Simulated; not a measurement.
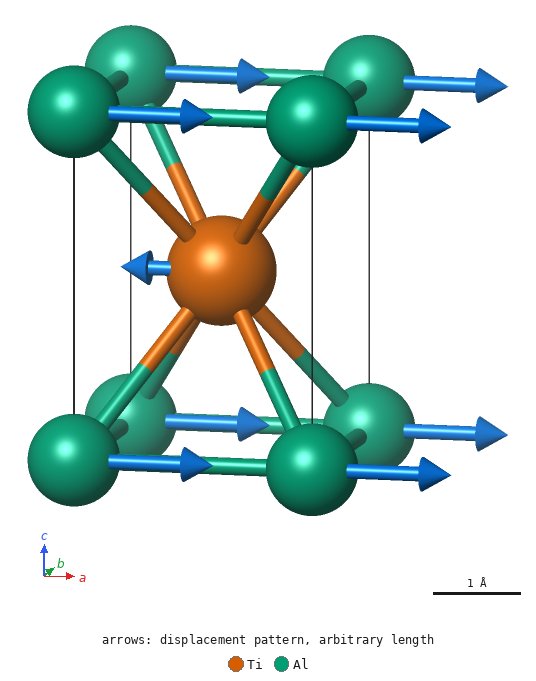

One vibrational mode of crystalline TiAl (a generated structure) at the zone centre. The blue arrows are the displacements of the atoms (eigenvector over the root of the mass), of arbitrary overall length and sign. Style: ball-and-stick. Shown: the cell of the calculation, slightly off an axis.

The calculation used DFT PBE, scalar-relativistic, plane waves, PAW. Set-up: plane-wave cutoff 420 eV; k-point mesh 20 × 20 × 14; occupations fermi dirac; smearing width 0.15 eV; no spin polarisation.

The frequencies depend somewhat on the k-mesh and the smearing.

### Describe the mode and give its frequency.

This is the E_u mode (doubly degenerate; one member of the set is drawn) at 260 cm⁻¹, the lowest optical level, infrared-active by symmetry. The Al sublattice moves against the Ti sublattice, along a; the kinetic energy is shared as Al 64 %, Ti 36 %. In this calculation the crystal has no gap, so free carriers would screen its infrared response.

The PBE phonon run behind this needed 98 s of wall time on one thread of Intel Xeon Platinum 8488C (Sapphire Rapids), with a peak memory of 1.4 GiB. The host was shared with other jobs. The program was a development build.
